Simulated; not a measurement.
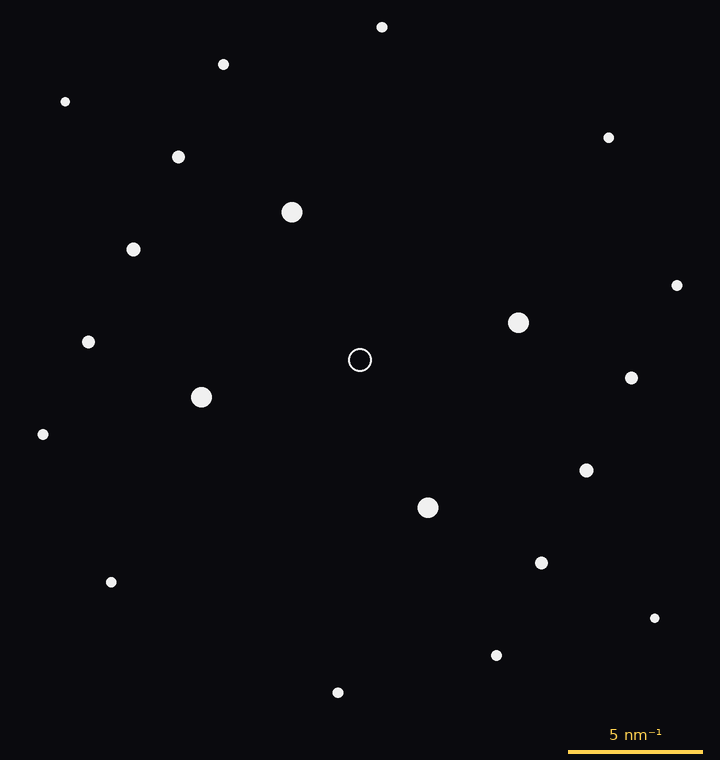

The pattern is a kinematic simulation for 200 kV electrons (no multiple scattering; isotropic B = 0.5 Å²).

Phase: B, space group Pm-3n (No. 223), a = 3.66 Å. Structure: the input geometry of an electronic-structure calculation (not necessarily at equilibrium); the starting structure was generated, so it need not be a known form of this composition.

| atom | site | symmetry | x | y | z |
| --- | --- | --- | --- | --- | --- |
| B | 2a | m-3. | 0.0000 | 0.0000 | 0.0000 |
| B | 6c | -4m.2 | 0.2500 | 0.0000 | 0.5000 |

### Measure the pattern against the scale bar and name the zone.

The spots form a rectangular net whose two shortest vectors correspond to d = 2.59 Å and 2.12 Å, 90.0° apart. They index as 0 1 -1 (itself too weak to see) and -1 1 1 (itself extinct), so the zone axis is [211] (or an equivalent direction of <211>).

### Which reflections of this zone are missing, and why?

A glide plane extinguishes reflections such as 1 -1 -1, 1 -3 1, 1 1 -3; reflections such as 1 3 -5 are allowed by the space group but vanish because the atoms sit on special positions; reflections such as 0 1 -1, 0 2 -2, 0 3 -3 are allowed by the space group alone, but for these atoms absent or too weak to see. In a thicker crystal double diffraction can put intensity into those places emptied by glide planes or screw axes that lie on the net of the visible spots, but never into those emptied by centring.

Time and hardware: the run behind this (8 atoms in its input) needed 1.6 s of wall time on 2 threads (processor not recorded). The program was a development build.
